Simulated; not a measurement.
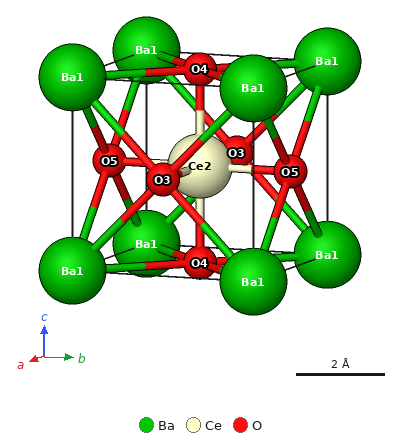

Fig. 1: The structure as given in the input (ball-and-stick view of the cell of the calculation, seen slightly off an axis; atoms are numbered from 1 in the order of the input). An atom can appear more than once, as a periodic image.

## Geometry relaxation, with input and output: BaCeO₃ (part 1 of 2)

The run: geometry relaxation of BaCeO₃ (Pm-3m, 5 atoms in the cell). Method and program: DFT PBE+U, scalar-relativistic, plane waves, PAW, Ueff = 5 eV on Ce f; Ueff = 7 eV on O p, no spin polarisation.

The structure was built on a prototype by a generator; it need not be a known phase. Figures and captions count atoms from 1; the log counts them from 0 in places.

### Output
```
Ba: projections on atomic orbitals take those of the free atom [Kr 4d10] 5s2 5p6 6s2, of charge +0.00 (hamiltonian.pseudopotentials.projection_atoms); the dataset's partial waves leave at most 9.7e-6 of an orbital's norm unspanned inside its sphere
Ce: projections on atomic orbitals take those of the free atom [Kr 4d10] 4f1 5s2 5p6 5d1 6s2, of charge +0.00 (hamiltonian.pseudopotentials.projection_atoms); the dataset's partial waves leave at most 1.4e-5 of an orbital's norm unspanned inside its sphere
O: projections on atomic orbitals take those of the free atom [He] 2s2 2p4, of charge +0.00 (hamiltonian.pseudopotentials.projection_atoms); the dataset's partial waves leave at most 1.9e-8 of an orbital's norm unspanned inside its sphere
band count auto-derived: 30, from the close of a first SCF at 25 (N_el = 40.0; filled up to band 20; 25 by the electrons, moments and atoms)
Engine: dft, x86_64-unknown-linux-gnu
Pseudopotentials: kind: paw
Pseudopotential: Ba, paw, valence charge 10, recommended cutoff 420 eV (normal), Ba.paw
Pseudopotential: Ce, paw, valence charge 12, recommended cutoff 420 eV (normal), Ce.paw
Pseudopotential: O, paw, valence charge 6, recommended cutoff 420 eV (normal), O.paw
Functional definition: PBE
  parameter kappa = 0.804
  parameter beta = 0.06672455060314922
  exchange = pbe_x(kappa = kappa, mu = beta*pi^2/3)
  correlation = pbe_c(beta = beta)
Crystal: 5 atoms, lattice volume = 90.305 Å³
Basis set: ecut = 420 eV, 1791 PW (Γ), exchange–correlation on 60×60×60 points (8 copies of the dense FFT grid, shifted against one another)
Bands: 25, of which v1, the nominal top of the filled ones, is band 20 counted from 1 (19 counted from 0)
Symmetry: 48 space group operations
Space group: Pm-3m (ITA 221), of the structure as read, at distance tolerance 4.5e-5 Å
k-points: 20 of 216
Non-local potential: Ba, projectors of the file, l = 0: 3, l = 1: 2, l = 2: 2, l = 3: 2
Non-local potential: Ce, projectors of the file, l = 0: 3, l = 1: 2, l = 2: 2, l = 3: 3
Non-local potential: O, projectors of the file, l = 0: 2, l = 1: 2, l = 2: 1
PAW form: soft (Blöchl's): semilocal exchange-correlation on the pseudo side does not see the compensation charge
PAW one-centre angular grid: Ba, 194 points (default); XC on 64 Gauss nodes
PAW one-centre angular grid: Ce, 590 points (default); XC on 64 Gauss nodes
PAW one-centre angular grid: O, 110 points (default); XC on 64 Gauss nodes
Initial density: superposition of atomic densities (chi_scale 0.1, normalization cell, long waves of neutral atoms under a Hubbard term (reshape's long-wave potential 0.00 eV rms, cloud 2.81 Å wide))
Initial wavefunctions: pseudopotential atomic-orbital guess
Functional: x = pbe(κ = 0.804, μ = 0.2195149727645171), c = pbe(β = 0.06672455060314922)
SCF iter   1: F=—  HF=-14227.440234 eV  |F-HF|=—  |Δ(HF+E_count)|=         —  Δρ=1.44e-1  dr2=1.09e1  ethr=3.10e-3  ⟨swp⟩=12.7  Hψ=3525  notcnv=0
preconditioner: auto → Resta (q_TF=auto, 2.382 Å⁻¹)  ε∞=4.0  [insulator: Δε(μ)=4.198 eV  Ē_g=13.629 eV  σ=0.020 eV  W_gap=1.00  n_scr=18 (ndim 8)  ℏωp=23.4 eV  f_vac=0.001  D(μ)=0.00/eV (n_scr^D=0)  ε∞_Penn≈4.0]
SCF iter   2: F=—  HF=-14225.236243 eV  |F-HF|=—  |Δ(HF+E_count)|=    2.20e0  Δρ=6.68e-2  dr2=1.55e0  ethr=3.10e-3  ⟨swp⟩=11.8  Hψ=3113  notcnv=0  defer=26
SCF iter   3: F=—  HF=-14225.329883 eV  |F-HF|=—  |Δ(HF+E_count)|=   9.36e-2  Δρ=2.03e-2  dr2=2.85e-1  ethr=3.10e-3  ⟨swp⟩=7.8  Hψ=1688  notcnv=0  defer=22
SCF iter   4: F=—  HF=-14225.341540 eV  |F-HF|=—  |Δ(HF+E_count)|=   1.17e-2  Δρ=7.16e-3  dr2=2.58e-2  ethr=7.13e-4  ⟨swp⟩=7.7  Hψ=1736  notcnv=0  defer=32
SCF iter   5: F=—  HF=-14225.365178 eV  |F-HF|=—  |Δ(HF+E_count)|=   2.36e-2  Δρ=1.63e-3  dr2=2.23e-3  ethr=6.45e-5  ⟨swp⟩=6.0  Hψ=1325  notcnv=0  defer=37
SCF iter   6: F=—  HF=-14225.367652 eV  |F-HF|=—  |Δ(HF+E_count)|=   2.47e-3  Δρ=7.17e-4  dr2=4.64e-4  ethr=5.57e-6  ⟨swp⟩=4.5  Hψ=1084  notcnv=0  defer=23
SCF iter   7: F=—  HF=-14225.367814 eV  |F-HF|=—  |Δ(HF+E_count)|=   1.62e-4  Δρ=6.68e-4  dr2=4.30e-4  ethr=1.16e-6  ⟨swp⟩=3.4  Hψ=1080  notcnv=0  defer=14
SCF iter   8: F=—  HF=-14225.367757 eV  |F-HF|=—  |Δ(HF+E_count)|=   5.71e-5  Δρ=2.80e-4  dr2=7.36e-5  ethr=1.07e-6  ⟨swp⟩=2.0  Hψ=645  notcnv=0  defer=14
SCF iter   9: F=—  HF=-14225.367742 eV  |F-HF|=—  |Δ(HF+E_count)|=   1.53e-5  Δρ=6.63e-5  dr2=4.30e-6  ethr=1.84e-7  ⟨swp⟩=3.1  Hψ=868  notcnv=0  defer=14
SCF iter  10: F=-14225.367741 eV  HF=-14225.367741 eV  |F-HF|=7.65e-8  |Δ(HF+E_count)|=   5.82e-7  Δρ=9.58e-6  dr2=9.39e-8  ethr=2.50e-10  ⟨swp⟩=14.3  Hψ=4521  notcnv=0
SCF 1, on 25 bands, converged in 10 iterations: F = -14225.367741 eV; the run's SCF on all bands comes behind
  greatest PAW one-centre occupation: 0.996 electrons in one spin orbital (limit 2), on the Ce atom at site 1 (counted from 0), in its partial waves of l = 0
Bands: 30, of which v1, the nominal top of the filled ones, is band 20 counted from 1 (19 counted from 0)
Initial density: handed on by an earlier stage of this run
iter 1 solved again at ethr=2.11e-7 eV; its pass at ethr=3.10e-3 eV (dr2=8.43e-5 eV) is discarded
SCF iter   1: F=—  HF=-14225.367741 eV  |F-HF|=—  |Δ(HF+E_count)|=         —  Δρ=9.60e-6  dr2=9.26e-8  ethr=2.11e-7  ⟨swp⟩=3.0  Hψ=5032  notcnv=0
preconditioner: auto → Resta (q_TF=auto, 2.382 Å⁻¹)  ε∞=5.1  [insulator: Δε(μ)=2.970 eV  Ē_g=11.510 eV  σ=0.020 eV  W_gap=1.00  n_scr=18 (ndim 8)  ℏωp=23.4 eV  f_vac=0.011  D(μ)=0.00/eV (n_scr^D=0)  ε∞_Penn≈5.1]
SCF iter   2: F=-14225.367741 eV  HF=-14225.367741 eV  |F-HF|=9.22e-9  |Δ(HF+E_count)|=   7.07e-9  Δρ=4.29e-6  dr2=1.59e-8  ethr=2.32e-10  ⟨swp⟩=8.0  Hψ=3199  notcnv=0
SCF 2 converged in 2 iterations: F = -14225.367741 eV  dr2 = 1.59e-8
relax step   1: F+E_penalty+E_count = -14225.36774123 eV  Δ(F+E_penalty+E_count) = +0.000e0 eV  max|allowed force component| = 1.047e-29 eV/Å  Δτ_max = 0.0000 Å  P = +0.418 GPa  Ω = 90.305 Å³  (12 SCF iters, dr2 threshold 1.00e-7 eV, accepted)
Crystal: 5 atoms, lattice volume = 90.911 Å³
Initial wavefunctions: those handed on with the density
iter 1 solved again at ethr=1.43e-6 eV; its pass at ethr=3.10e-3 eV (dr2=5.71e-4 eV) is discarded
SCF iter   1: F=—  HF=-14225.366347 eV  |F-HF|=—  |Δ(HF+E_count)|=         —  Δρ=8.97e-4  dr2=5.24e-4  ethr=1.43e-6  ⟨swp⟩=2.0  Hψ=3108  notcnv=0
preconditioner: auto → Resta (q_TF=auto, 2.379 Å⁻¹)  ε∞=5.2  [insulator: Δε(μ)=2.932 eV  Ē_g=11.460 eV  σ=0.020 eV  W_gap=1.00  n_scr=18 (ndim 8)  ℏωp=23.4 eV  f_vac=0.012  D(μ)=0.00/eV (n_scr^D=0)  ε∞_Penn≈5.2]
SCF iter   2: F=—  HF=-14225.366277 eV  |F-HF|=—  |Δ(HF+E_count)|=   7.08e-5  Δρ=3.83e-4  dr2=1.66e-4  ethr=1.31e-6  ⟨swp⟩=2.0  Hψ=1040  notcnv=0
SCF iter   3: F=—  HF=-14225.366257 eV  |F-HF|=—  |Δ(HF+E_count)|=   1.96e-5  Δρ=1.56e-4  dr2=2.07e-5  ethr=4.15e-7  ⟨swp⟩=2.1  Hψ=970  notcnv=0
SCF iter   4: F=—  HF=-14225.366260 eV  |F-HF|=—  |Δ(HF+E_count)|=   3.39e-6  Δρ=2.23e-5  dr2=7.59e-7  ethr=5.17e-8  ⟨swp⟩=2.0  Hψ=1040  notcnv=0
SCF iter   5: F=-14225.366261 eV  HF=-14225.366261 eV  |F-HF|=4.53e-8  |Δ(HF+E_count)|=   5.56e-7  Δρ=1.01e-5  dr2=1.18e-7  ethr=1.09e-9  ⟨swp⟩=7.1  Hψ=3027  notcnv=0
SCF 3 converged in 5 iterations: F = -14225.366261 eV  dr2 = 1.18e-7
relax step   2: F+E_penalty+E_count = -14225.36626093 eV  Δ(F+E_penalty+E_count) = +1.480e-3 eV  max|allowed force component| = 2.206e-30 eV/Å  Δτ_max = 0.0000 Å  P = -0.392 GPa  Ω = 90.911 Å³  energy of the carried Pulay correction = -1.519e-3 eV  (5 SCF iters, dr2 threshold 4.36e-7 eV, accepted)
Crystal: 5 atoms, lattice volume = 90.617 Å³
iter 1 solved again at ethr=3.19e-7 eV; its pass at ethr=3.10e-3 eV (dr2=1.28e-4 eV) is discarded
SCF iter   1: F=—  HF=-14225.367383 eV  |F-HF|=—  |Δ(HF+E_count)|=         —  Δρ=4.27e-4  dr2=1.16e-4  ethr=3.19e-7  ⟨swp⟩=2.0  Hψ=3108  notcnv=0
preconditioner: auto → Resta (q_TF=auto, 2.381 Å⁻¹)  ε∞=5.1  [insulator: Δε(μ)=2.966 eV  Ē_g=11.494 eV  σ=0.020 eV  W_gap=1.00  n_scr=18 (ndim 8)  ℏωp=23.4 eV  f_vac=0.011  D(μ)=0.00/eV (n_scr^D=0)  ε∞_Penn≈5.1]
SCF iter   2: F=—  HF=-14225.367366 eV  |F-HF|=—  |Δ(HF+E_count)|=   1.63e-5  Δρ=1.80e-4  dr2=3.64e-5  ethr=2.90e-7  ⟨swp⟩=2.0  Hψ=988  notcnv=0
SCF iter   3: F=—  HF=-14225.367362 eV  |F-HF|=—  |Δ(HF+E_count)|=   4.22e-6  Δρ=7.60e-5  dr2=4.61e-6  ethr=9.10e-8  ⟨swp⟩=2.1  Hψ=878  notcnv=0
SCF iter   4: F=-14225.367363 eV  HF=-14225.367363 eV  |F-HF|=7.67e-8  |Δ(HF+E_count)|=   6.61e-7  Δρ=1.01e-5  dr2=1.56e-7  ethr=9.63e-10  ⟨swp⟩=5.5  Hψ=3277  notcnv=0
SCF 4 converged in 4 iterations: F = -14225.367363 eV  dr2 = 1.56e-7
relax step   3: F+E_penalty+E_count = -14225.36736277 eV  Δ(F+E_penalty+E_count) = -1.102e-3 eV  max|allowed force component| = 4.312e-30 eV/Å  Δτ_max = 0.0000 Å  P = -0.003 GPa  Ω = 90.617 Å³  energy of the carried Pulay correction = -7.816e-4 eV  (4 SCF iters, dr2 threshold 3.85e-7 eV, accepted)
Basis set: ecut = 420 eV, 1791 PW (Γ), exchange–correlation on 64×64×64 points (8 copies of the dense FFT grid, shifted against one another)
Initial wavefunctions: pseudopotential atomic-orbital guess (no wavefunctions were taken with the density)
iter 1 solved again at ethr=2.21e-7 eV; its pass at ethr=3.10e-3 eV (dr2=8.83e-5 eV) is discarded
SCF iter   1: F=—  HF=-14225.368292 eV  |F-HF|=—  |Δ(HF+E_count)|=         —  Δρ=5.40e-5  dr2=3.45e-7  ethr=2.21e-7  ⟨swp⟩=3.0  Hψ=5053  notcnv=0
preconditioner: auto → Resta (q_TF=auto, 2.381 Å⁻¹)  ε∞=5.1  [insulator: Δε(μ)=2.958 eV  Ē_g=11.489 eV  σ=0.020 eV  W_gap=1.00  n_scr=18 (ndim 8)  ℏωp=23.4 eV  f_vac=0.010  D(μ)=0.00/eV (n_scr^D=0)  ε∞_Penn≈5.1]
SCF iter   2: F=—  HF=-14225.368316 eV  |F-HF|=—  |Δ(HF+E_count)|=   2.39e-5  Δρ=2.75e-5  dr2=1.48e-7  ethr=8.63e-10  ⟨swp⟩=2.2  Hψ=1004  notcnv=0
SCF iter   3: F=—  HF=-14225.368322 eV  |F-HF|=—  |Δ(HF+E_count)|=   6.38e-6  Δρ=1.36e-5  dr2=4.55e-8  ethr=3.69e-10  ⟨swp⟩=2.4  Hψ=815  notcnv=0
SCF iter   4: F=—  HF=-14225.368324 eV  |F-HF|=—  |Δ(HF+E_count)|=   1.76e-6  Δρ=2.15e-6  dr2=5.19e-9  ethr=1.14e-10  ⟨swp⟩=2.0  Hψ=897  notcnv=0
SCF iter   5: F=—  HF=-14225.368324 eV  |F-HF|=—  |Δ(HF+E_count)|=   2.00e-8  Δρ=1.05e-6  dr2=5.28e-10  ethr=1.30e-11  ⟨swp⟩=2.1  Hψ=895  notcnv=0
SCF iter   6: F=—  HF=-14225.368324 eV  |F-HF|=—  |Δ(HF+E_count)|=   9.26e-9  Δρ=2.33e-7  dr2=5.27e-11  ethr=1.32e-12  ⟨swp⟩=2.2  Hψ=983  notcnv=0
SCF iter   7: F=-14225.368324 eV  HF=-14225.368324 eV  |F-HF|=7.28e-12  |Δ(HF+E_count)|=  1.64e-11  Δρ=6.25e-8  dr2=3.43e-12  ethr=1.00e-12  ⟨swp⟩=4.5  Hψ=1893  notcnv=0
SCF 5 converged in 7 iterations: F = -14225.368324 eV  dr2 = 3.43e-12
relax step   4: F+E_penalty+E_count = -14225.36832429 eV  Δ(F+E_penalty+E_count) = -9.615e-4 eV  max|allowed force component| = 5.969e-30 eV/Å  Δτ_max = 0.0000 Å  P = +0.013 GPa  Ω = 90.617 Å³  stress off target by 1.32e-2 GPa  SCF on the basis re-selected at this cell (its energy is not comparable with the rows above)  (7 SCF iters)
```

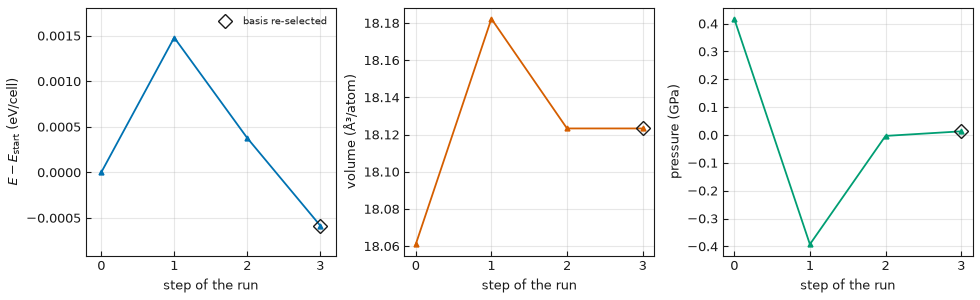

Fig. 2: Progress of the relaxation, step by step (the first geometry is step 0 here and step 1 in the log). After 2 geometry steps the energy has risen by 0.4 meV per cell of the calculation. All forces vanish by symmetry, so only the cell relaxes. The pressure goes from 0.42 to 0.01 GPa. No atom moves by more than 0.005 Å relative to the cell. A last SCF at the same geometry on a re-selected plane-wave basis shifts the energy by −1.0 meV per cell of the calculation.

The PBE+U cell relaxation behind this (5 atoms in its input) took 1.8 s on 8 threads of AMD EPYC 9R45 (Zen 5), with a peak memory of 0.65 GiB. The command was `dft run input.yaml --threads 8 --pin off --max-ram 14336MiB --backend cpu --events-out ev --progress --plain --runs-dir out`. The host was shared, so the time is rough. The program was a development build.
